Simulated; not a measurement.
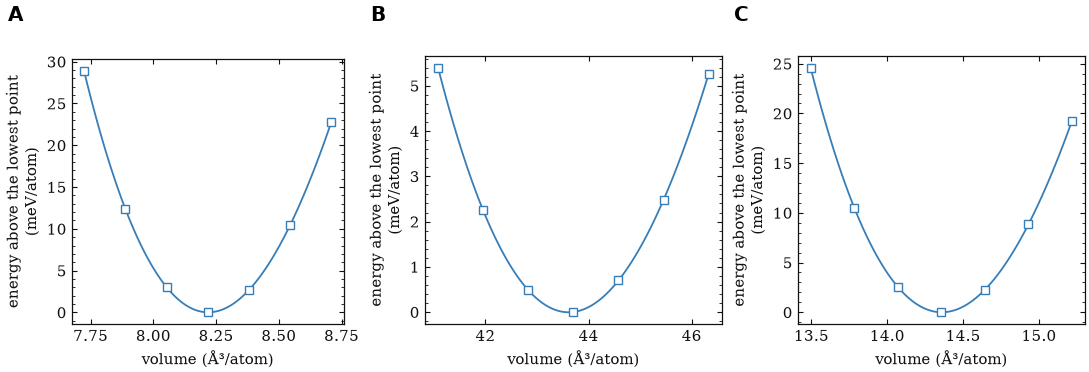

Each panel shows the energy above the lowest point against volume for one of these solids: Ca, Pm-3m (No. 221); MnO₂, Fm-3m (No. 225); SmO, Fm-3m (No. 225).

How it was computed, with a development build: equation of state of a cubic crystal from periodic Kohn-Sham density functional theory without spin, third-order Birch-Murnaghan fit to the free energies; pressure corrected for the finite basis. Level: PBE.

Q: Which panel belongs to which solid?

A: A is MnO₂ (energy above the lowest point from 0.0 meV/atom to 28.9 meV/atom, V0 8.218 Å³/atom, B0 277 GPa); B is Ca (energy above the lowest point from 0.000 meV/atom to 5.391 meV/atom, V0 43.61 Å³/atom, B0 10.9 GPa); C is SmO (energy above the lowest point from 0.0 meV/atom to 24.6 meV/atom, V0 14.36 Å³/atom, B0 134 GPa).

For Ca, limits of the calculation: cubic model structure, not the ambient form; modest k-mesh, values are not fully converged in k.

For MnO₂, limits of the calculation: cubic model structure, not the ambient form; no spin polarisation, a magnetic state may lie lower.

For SmO, limits of the calculation: open f shell treated without spin.
